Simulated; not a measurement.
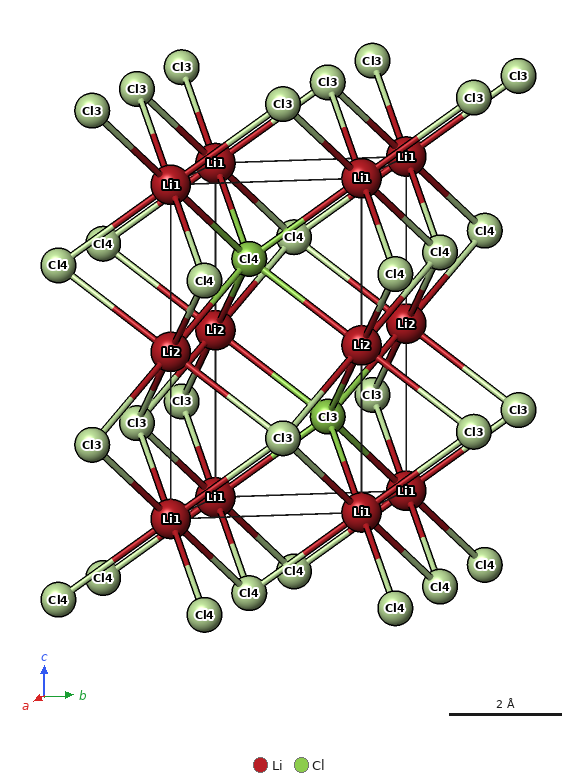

Fig. 1: The structure (ball-and-stick view of the cell of the calculation, seen slightly off an axis; neighbours outside the cell are drawn fainter; atoms are numbered from 1 in the order of the input).

Run report: LiCl, GW calculation

The run: GW calculation of LiCl (4 atoms in the cell). Method and program: G0W0 on r2SCAN, plane waves, PAW, no spin polarisation.

The structure was built on a prototype by a generator. The geometry comes from this level: r2SCAN. It belongs to a series of runs on one base structure; here: starting point. Figures and captions count atoms from 1; the log counts them from 0 in places.

### What the program printed
```
Engine: dft, x86_64-unknown-linux-gnu
Pseudopotentials: kind: paw
Pseudopotential: Li, paw, valence charge 3, recommended cutoff 500 eV (meta_gga), Li.paw
Pseudopotential: Cl, paw, valence charge 7, recommended cutoff 500 eV (meta_gga), Cl.paw
Functional definition: r2SCAN
  parameter k0 = 0.174
  parameter k1 = 0.065
  parameter a1 = 4.9479
  exchange = r2scan_x(k0 = k0, k1 = k1, a1 = a1)
  correlation = r2scan_c
Crystal: 4 atoms, lattice volume = 66.675 Å³
Basis set: ecut = 500 eV, 1689 PW (Γ), exchange–correlation on 108×108×180 points (64 copies of the dense FFT grid, shifted against one another)
Bands: 14, of which v1, the nominal top of the filled ones, is band 10 counted from 1 (9 counted from 0)
Symmetry: 24 space group operations
Space group: P63/mmc (ITA 194), of the structure as read, at distance tolerance 4.1e-5 Å
k-points: 14 of 72
Non-local potential: Li, projectors of the file, l = 0: 3, l = 1: 2, l = 2: 1
Non-local potential: Cl, projectors of the file, l = 0: 2, l = 1: 2, l = 2: 2
PAW form: soft (Blöchl's): semilocal exchange-correlation on the pseudo side does not see the compensation charge
PAW frozen core: Cl, regenerated for the run's functional (the file was generated under x = pbe(κ = 0.804, μ = 0.2195149727645171), c = pbe(β = 0.06672455060314922))
PAW one-centre angular grid: Li, 302 points (default); XC on 327 of its mesh's 2665 points in the sphere
PAW one-centre angular grid: Cl, 302 points (default); XC on 160 Gauss nodes
Initial density: superposition of atomic densities (neutral atoms: chi_scale 0, normalization atom), corrected by the library's trained network
Initial wavefunctions: pseudopotential atomic-orbital guess
Functional: x = r2scan, c = r2scan; τ floored in thin density (d = 2e-4 eV/Å³)
SCF iter   1: F=—  HF=-2585.473949 eV  |F-HF|=—  |Δ(HF+E_count)|=         —  Δρ=4.39e-3  dr2=5.88e-3  dr2_τ=4.54e-3  ethr=1.77e-3  ⟨swp⟩=5.0  Hψ=990  notcnv=0  defer=23
preconditioner: auto → none  [insulator: Δε(μ)=7.211 eV  Ē_g=13.984 eV  n_scr=10 (ndim 8)  ℏωp=18.2 eV  f_vac=0.000  ε∞_Penn≈2.7]
SCF iter   2: F=—  HF=-2585.517715 eV  |F-HF|=—  |Δ(HF+E_count)|=   4.38e-2  Δρ=2.09e-3  dr2=1.48e-3  dr2_τ=7.14e-5  ethr=2.94e-5  ⟨swp⟩=2.3  Hψ=484  notcnv=0  defer=27
SCF iter   3: F=—  HF=-2585.517927 eV  |F-HF|=—  |Δ(HF+E_count)|=   2.12e-4  Δρ=4.65e-4  dr2=1.15e-4  dr2_τ=3.33e-5  ethr=7.40e-6  ⟨swp⟩=3.0  Hψ=337  notcnv=0  defer=27
SCF iter   4: F=—  HF=-2585.517902 eV  |F-HF|=—  |Δ(HF+E_count)|=   2.53e-5  Δρ=4.40e-5  dr2=1.36e-6  dr2_τ=1.43e-7  ethr=5.74e-7  ⟨swp⟩=2.0  Hψ=280  notcnv=0  defer=6
iter 5 did not close the SCF: its close was put off for the readings that it lacked (scf_convergence_deferred on its scf_iter line)
SCF iter   5: F=-2585.517903 eV  HF=-2585.517903 eV  |F-HF|=4.83e-8  |Δ(HF+E_count)|=   1.59e-6  Δρ=1.53e-5  dr2=6.76e-8  dr2_τ=1.02e-8  ethr=6.80e-9  ⟨swp⟩=2.0  Hψ=308  notcnv=0
SCF iter   6: F=-2585.517903 eV  HF=-2585.517903 eV  |F-HF|=1.25e-9  |Δ(HF+E_count)|=   5.56e-8  Δρ=9.47e-7  dr2=3.76e-10  dr2_τ=1.66e-10  ethr=3.38e-10  ⟨swp⟩=3.0  Hψ=884  notcnv=0
SCF 1 converged in 6 iterations: F = -2585.517903 eV  dr2 = 3.76e-10
  greatest PAW one-centre occupation: 0.999 electrons in one spin orbital (limit 2), on the Li atom at site 1 (counted from 0), in its partial waves of l = 0
NSCF: frozen V_eff on 14 k-points
G₀W₀ screening: q 1/14
G₀W₀ screening: q 2/14 (q-point 11)
G₀W₀ screening: q 3/14 (q-point 12)
G₀W₀ screening: q 4/14 (q-point 3)
G₀W₀ screening: q 5/14 (q-point 4)
G₀W₀ screening: q 6/14 (q-point 5)
G₀W₀ screening: q 7/14 (q-point 6)
G₀W₀ screening: q 8/14 (q-point 9)
G₀W₀ screening: q 9/14 (q-point 10)
G₀W₀ screening: q 10/14 (q-point 7)
G₀W₀ screening: q 11/14 (q-point 8)
G₀W₀ screening: q 12/14 (q-point 13)
G₀W₀ screening: q 13/14 (q-point 14)
G₀W₀ screening: q 14/14 (q-point 2)
G₀W₀ self-energy: k 1/9
G₀W₀ self-energy: k 2/9
G₀W₀ self-energy: k 3/9
G₀W₀ self-energy: k 4/9
G₀W₀ self-energy: k 5/9
G₀W₀ self-energy: k 6/9
G₀W₀ self-energy: k 7/9
G₀W₀ self-energy: k 8/9
G₀W₀ self-energy: k 9/9
SCF converged after 6 iterations
Free energy (F): -2585.517903 eV
Harris-Foulkes:  -2585.517903 eV  (|F-HF|=1.25e-9)
Internal energy: -2585.517903 eV  (E = F + TS)
E sigma→0 (E₀):  -2585.517903 eV
Fermi energy:    1.476350 eV
--- Per-component energies (eV) ---
  E_band       = -220.012822
  E_kinetic    = 367.370994
  E_local      = -645.833542  (includes V_loc(G=0)·N_el)
  E_nonlocal   = -9.921540
  E_hartree    = 188.462061
  E_xc         = -231.028634
  E_vxc        = -301.841057  (∫ρ·V_xc dr)
  E_paw        = -1376.914801  (= ΣΔE_a)
  E_vpaw       = -22.761468  (= ΣTr[D̂ρ^β])
  E_aug_tail   = -0.000127  (compensation charges beyond the density's cutoff)
  E_vtau       = 16.049863  (kinetic-family band-sum trace: ∫τ·v_τ [+ j·A + Jᵃ·Aᵃ] dr)
  E_ewald      = -877.379500
  E_core_change = -0.272814  (= ΣΔE_core)
  E_smearing   = -0.000000  (= −TS)
  E_closure    = 0.000000  (closes the sum)
  Σ components = -2585.517903   (vs F -2585.517903, Δ=0.00e0)
--- Band table (eV; the first three rows and the last of 14) ---
  k-point 0: bands = ["-43.3190", "-43.3116", "-12.6062", "-12.0612", "-1.5130", "1.2498", "1.2498", "1.2934", "1.4764", "1.4764", "8.7267", "9.0460", "12.5384", "12.5384"]
  k-point 1: bands = ["-43.3153", "-43.3153", "-12.3483", "-12.3483", "-0.2794", "-0.2794", "1.3642", "1.3642", "1.3642", "1.3642", "9.5494", "9.5494", "12.7104", "12.7104"]
  k-point 2: bands = ["-43.3184", "-43.3112", "-12.4758", "-11.9714", "-1.3305", "0.3931", "0.7942", "0.9664", "1.2365", "1.4372", "9.3333", "10.0736", "12.0033", "12.8151"]
  k-point 13: bands = ["-43.3130", "-43.3130", "-11.7986", "-11.7986", "-1.0646", "-1.0646", "-0.5926", "-0.5926", "0.9393", "0.9393", "9.8781", "9.8781", "12.5882", "12.5882"]
--- G₀W₀: contour deformation, 6 samples at zero and on the imaginary axis and 1 off it, 72 q-points, 250 empty bands' worth ---
  eigenvalues of the whole cell's RPA ε∞ on this k-mesh (on a slab, of 1 + 4πα/V) = 2.5784, 2.5859, 2.5859; static W/v taken at q = 0 is 0.387312
  gw.qp_kpoints: band_edges: 9 of 14 stored k-points solved, in 1 pass; an edge of the gap read off the rows below is read off those points alone
    valence top: of the k-points left out ik 9 came nearest to being solved in a further pass, in band 10 (counted from 1, as in the quasiparticle table): it holds the edge there only if its correction is more favourable than any solved in that band by at least 0.556 eV; those differ by 0.092 eV
    conduction bottom: of the k-points left out ik 11 came nearest to being solved in a further pass, in band 11 (counted from 1, as in the quasiparticle table): it holds the edge there only if its correction is more favourable than any solved in that band by at least 1.313 eV; those differ by 0.281 eV
    ik  band        ε_KS         Σx   Σc(E_QP)       V_xc       Z   E_QP_lin       E_QP  E_QP is
     0     9      1.4764   -21.3269     2.2800   -17.5117  0.8164    -0.0768    -0.0588  root
     0    10      1.4764   -21.3269     2.2800   -17.5117  0.8164    -0.0768    -0.0588  root
     0    11      8.7267    -6.1467    -3.5601   -10.1852  0.8563     9.2065     9.2052  root
     0    12      9.0460    -4.7507    -3.4464    -8.8258  0.8608     9.6770     9.6747  root
     1     9      1.3642   -21.2817     2.3032   -17.4299  0.8160    -0.2028    -0.1843  root
     1    10      1.3642   -21.2817     2.3032   -17.4299  0.8160    -0.2028    -0.1843  root
     1    11      9.5494    -5.4847    -3.5800    -9.6528  0.8561    10.1396    10.1375  root
     1    12      9.5494    -5.4847    -3.5800    -9.6528  0.8561    10.1396    10.1375  root
     2     9      1.2365   -21.2354     2.3306   -17.3449  0.8154    -0.3426    -0.3235  root
     2    10      1.4372   -21.3651     2.2902   -17.5384  0.8161    -0.1173    -0.0993  root
     2    11      9.3333    -5.9181    -3.5860   -10.0541  0.8548     9.8851     9.8833  root
     2    12     10.0736    -5.4272    -3.5700    -9.6991  0.8545    10.7785    10.7754  root
     3     9      1.1938   -21.1025     2.3325   -17.1997  0.8155    -0.3958    -0.3764  root
     3    10      1.1938   -21.1025     2.3325   -17.1997  0.8155    -0.3958    -0.3764  root
     3    11     10.4126    -5.8221    -3.6862   -10.1622  0.8512    11.0694    11.0665  root
     3    12     10.4126    -5.8221    -3.6862   -10.1622  0.8512    11.0694    11.0665  root
     4     9      0.9797   -20.9608     2.3637   -17.0069  0.8149    -0.6308    -0.6105  root
     4    10      1.2581   -21.2476     2.3273   -17.3625  0.8154    -0.3187    -0.2997  root
     4    11      9.5290    -4.7223    -3.5180    -8.8933  0.8589    10.1847    10.1821  root
     4    12     10.7271    -4.7805    -3.5313    -9.1186  0.8569    11.5379    11.5338  root
     6     9      0.6907   -20.6465     2.4049   -16.6159  0.8143    -0.9569    -0.9350  root
     6    10      1.1592   -21.1808     2.3479   -17.2629  0.8150    -0.4301    -0.4106  root
     6    11      9.4052    -4.5774    -3.4889    -8.7330  0.8599    10.0746    10.0719  root
     6    12     10.3202    -4.4418    -3.4375    -8.6911  0.8602    11.1359    11.1319  root
     7     9      0.7392   -20.7163     2.4216   -16.6674  0.8138    -0.9100    -0.8879  root
     7    10      0.7392   -20.7163     2.4216   -16.6674  0.8138    -0.9100    -0.8879  root
     7    11      9.7661    -5.0271    -3.4991    -9.2738  0.8575    10.5171    10.5137  root
     7    12      9.7661    -5.0271    -3.4991    -9.2738  0.8575    10.5171    10.5137  root
     8     9      0.9801   -20.8354     2.3648   -16.8744  0.8149    -0.6367    -0.6161  root
     8    10      1.0659   -21.0540     2.3523   -17.1220  0.8151    -0.5336    -0.5137  root
     8    11     10.1187    -5.6989    -3.6213    -9.9591  0.8528    10.7602    10.7576  root
     8    12     11.3004    -5.3274    -3.7638    -9.8924  0.8486    12.1061    12.1016  root
    13     9      0.9393   -21.0372     2.3894   -17.0540  0.8142    -0.6751    -0.6545  root
    13    10      0.9393   -21.0372     2.3894   -17.0540  0.8142    -0.6751    -0.6545  root
    13    11      9.8781    -4.1403    -3.5091    -8.4090  0.8598    10.6412    10.6376  root
    13    12      9.8781    -4.1403    -3.5091    -8.4090  0.8598    10.6412    10.6376  root
```

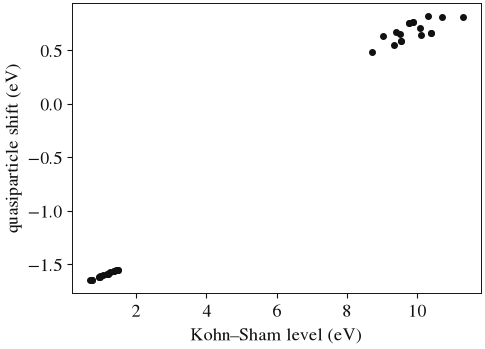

Fig. 2: Quasiparticle corrections (linearised) against the Kohn–Sham levels, for the bands and k-points computed. On this mesh the gap goes from 7.25 to 9.26 eV.

The run was set up as follows.

### Input file
```yaml
crystal:
  lattice:
    - [3.5749486144, 0.0, 0.0]
    - [-1.7874743072, 3.0959963173, 0.0]
    - [0.0, 0.0, 6.0240820252]
  atoms:
    - { symbol: Li, position: [0.0, 0.0, 0.0] }
    - { symbol: Li, position: [0.0, 0.0, 0.5] }
    - { symbol: Cl, position: [0.3333333333, 0.6666666667, 0.25] }
    - { symbol: Cl, position: [0.6666666667, 0.3333333333, 0.75] }
kpoints:
  mp_grid: { grid: [6, 6, 2] }
hamiltonian:
  xc: r2scan
scf:
  occupations: { method: fixed }
gw:
  n_empty_bands: 250
  ecut_chi: 140
  qp_bands: [v2, c2]
  qp_kpoints: band_edges
  screening: { model: contour_deformation }
```

Launch command:
```bash
dft run input.yaml --threads 2 --pin off --max-ram 3686MiB --backend cpu --events-out ev --progress --plain --runs-dir out
```

### Summary

```tsv
quantity	value
outcome	converged
space group (tolerance 0.01 Å)	P6₃/mmc (194)
electrons treated	20
free energy	−2585.5179 eV
Fermi energy	1.476 eV
gap on the k-point mesh	7.25 eV
quasiparticle gap on the mesh	9.26 eV
hardware	2 threads of Intel Xeon (Granite Rapids), 16 GiB of memory available, shared host
wall time	39 s (CPU time 74 s)
peak memory	0.69 GiB
```

### Notes

The GW levels are not extrapolated in basis or mesh.
